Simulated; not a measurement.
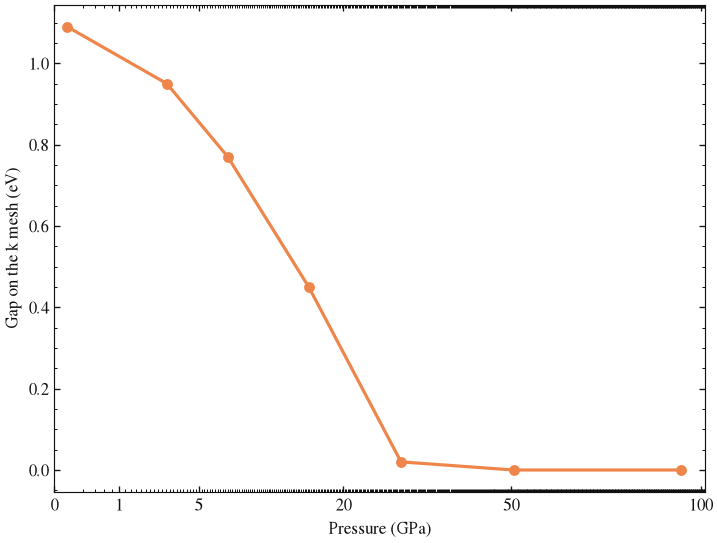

Smallest gap on the k mesh (the pressure axis goes as the square root).

System: rocksalt PbTe, space group Fm-3m (No. 225), 2 atoms in the primitive cell; at the first point, cubic a = 6.533 Å, relaxed at zero pressure beforehand. The cell is squeezed uniformly and kept in this structure, whether or not it stays the stable one. Computed with an electronic-structure code: r2SCAN, all-electron LAPW, no spin polarisation, no spin-orbit coupling, 12×12×12 k mesh, Fermi-Dirac smearing of 0.08 eV.

How does the gap change along the series?

Answer. The gap falls from 1.09 eV at 0 GPa to 0.02 eV at 29 GPa and closes on the mesh between 29 GPa and 51 GPa.

| pressure | gap (eV) | V/V0 |
| --- | --- | --- |
| 0 GPa | 1.09 | 1.00 |
| 3 GPa | 0.95 | 0.94 |
| 7 GPa | 0.77 | 0.88 |
| 16 GPa | 0.45 | 0.80 |
| 29 GPa | 0.02 | 0.72 |
| 51 GPa | none | 0.64 |
| 94 GPa | none | 0.55 |

Spin-orbit coupling is left out, which matters for Pb and Te. Gaps under 0.16 eV are within the smearing.

Cost: 7 timed runs behind this (inputs of 2 atoms) needed 34 to 59 s of wall time each (median 42 s), on one thread of Arm Neoverse V1. The hosts were shared, so the times are rough. The program was a development build.
